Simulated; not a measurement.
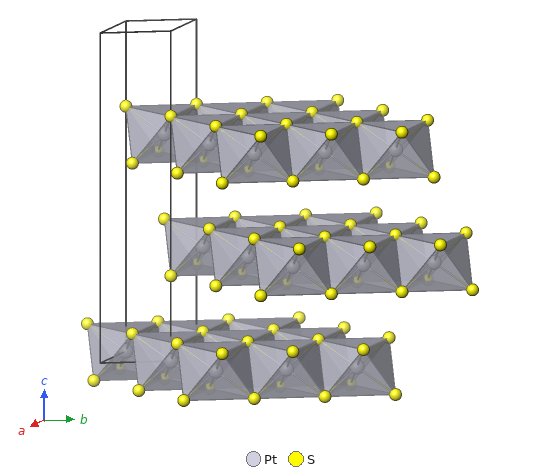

Polyhedra are drawn about Pt (bonds: Pt–S below 2.7 Å); other atoms are plain spheres.

PtS2 (space group R-3m, No. 166). Coordinates: the input geometry of an electronic-structure calculation (not necessarily at equilibrium); the starting structure was generated, so it need not be a known form of this composition.

Sharing among the drawn polyhedra:

| site | polyhedron | corner-sharing neighbours | edge-sharing | face-sharing | bond (Å) |
| --- | --- | --- | --- | --- | --- |
| Pt | PtS6 octahedron | 0 | 6 | 0 | 2.39 |

They form layers of edge-sharing octahedra parallel to (001).

Run time: the PBE single point behind this (3 atoms in its input) took 1.9 s of wall time on 4 threads (processor not recorded). The program was a development build.
